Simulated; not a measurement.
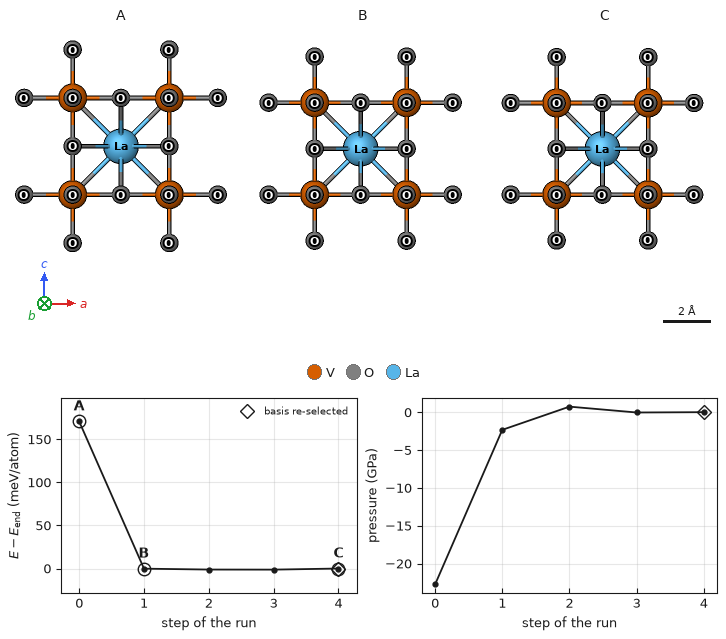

Frames of a relaxation of crystalline LaVO3 (a generated structure, set up in Pm-3m), marked on the history of the run. The picture is a ball-and-stick view of the cell of the calculation, seen along the b axis.

The start is a swapped structure (perovskite).

Theory: DFT, PAW plane waves, r2SCAN. Settings: plane-wave cutoff 500 eV; k-point mesh 6 × 6 × 6; occupations fermi dirac; smearing width 0.1 eV; collinear spin; cell and atoms relaxed; force threshold 0.03 eV/Å; at most 80 steps.

Q: Describe the path.

A: Over 3 accepted moves (4 points after the start) the energy falls by 171 meV per atom. All forces vanish by symmetry, so only the cell relaxes. Pressure: −22.75 GPa at the start and 0.03 GPa at the end. The SCF was repeated once at an unchanged geometry on a basis and grid sized afresh for the cell, which shifted the energy by 1.3 meV per atom at most. No atom moves by more than 0.005 Å relative to the cell. The drawn cell changes as follows: a = b = c 4.117 → 3.901 Å (−5.2 %); the volume changes by −14.9 %. Near-neighbour distances that change, for instance: La–V 3.565 → 3.378 Å, La–O 2.911 → 2.758 Å, O–V 2.058 → 1.950 Å. The space group stays Pm-3m (No. 221). The run took about 2.1 core-minutes on a shared host. Energy changes below include the shifts from bases selected anew. From step 0 to 1: volume −13.9 %, energy −171 meV per atom. From step 1 to 4: volume −1.2 %, energy +0.2 meV per atom.

```
step  E − E(0), meV/atom  pressure, GPa  volume, Å³/atom                      note
   0                0.00         -22.75           13.952                          
   1             -171.00          -2.31           12.010                          
   2             -172.02           0.76           11.824                          
   3             -172.10          -0.02           11.869                          
   4             -170.83           0.03           11.869  same geometry, new basis
```
